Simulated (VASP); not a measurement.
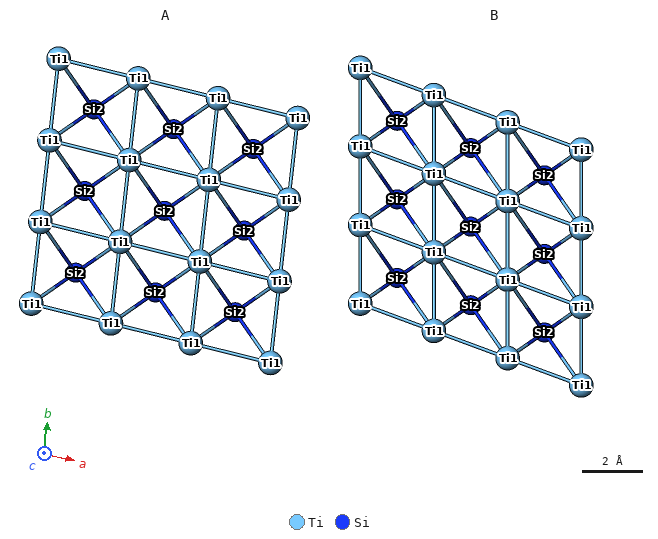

Two geometries of solid TiSi (a generated structure, set up in Cmmm), drawn at one scale. One is the start of a relaxation, the other its converged end. The picture is a ball-and-stick view of the cell of the calculation, repeated 3 × 3 × 1 with one cell outlined, seen along the c axis.

Theory: Kohn-Sham DFT of a periodic cell, PBE, VASP PAW PBE potentials, recommended (VASP). Settings: plane-wave cutoff 520 eV; k-point mesh 8 × 8 × 5; occupations gaussian; smearing width 0.15 eV; no spin polarisation.

### Which one is relaxed?

Structure A is the relaxed one. The run lets cell and atoms move. The atoms keep their places relative to the cell (all moves are under 0.005 Å). Cell: a = b 2.653 → 2.774 Å (+4.5 %), c 4.191 → 3.813 Å (−9.0 %), γ 110.3° → 97.6°. Volume +5.1 %. Some distances before and after: Si2–Si2 3.032 → 3.655 Å, Ti1–Ti1 3.032 → 3.655 Å, Ti1–Si2 3.022 → 2.826 Å, Ti1–Ti1 (another image) 2.653 → 2.774 Å. The space group stays Cmmm (No. 65). Over 13 geometry steps the energy falls by 165 meV per atom. All forces vanish by symmetry, so only the cell relaxes. The pressure goes from 9.55 to −0.12 GPa. It ran on 1 thread of Intel(R) Xeon(R) Platinum 8259CL CPU @ 2.50GHz (Skylake/Cascade Lake), on a shared host.

Timing: the PBE cell relaxation behind this (2 atoms in its input) needed 88 s of wall time on one MPI rank of Intel Xeon Platinum 8259CL (Skylake/Cascade Lake). Launch command: `mpirun -np 1 vasp_std > vasp.out`. The machine was shared, so the time is rough.
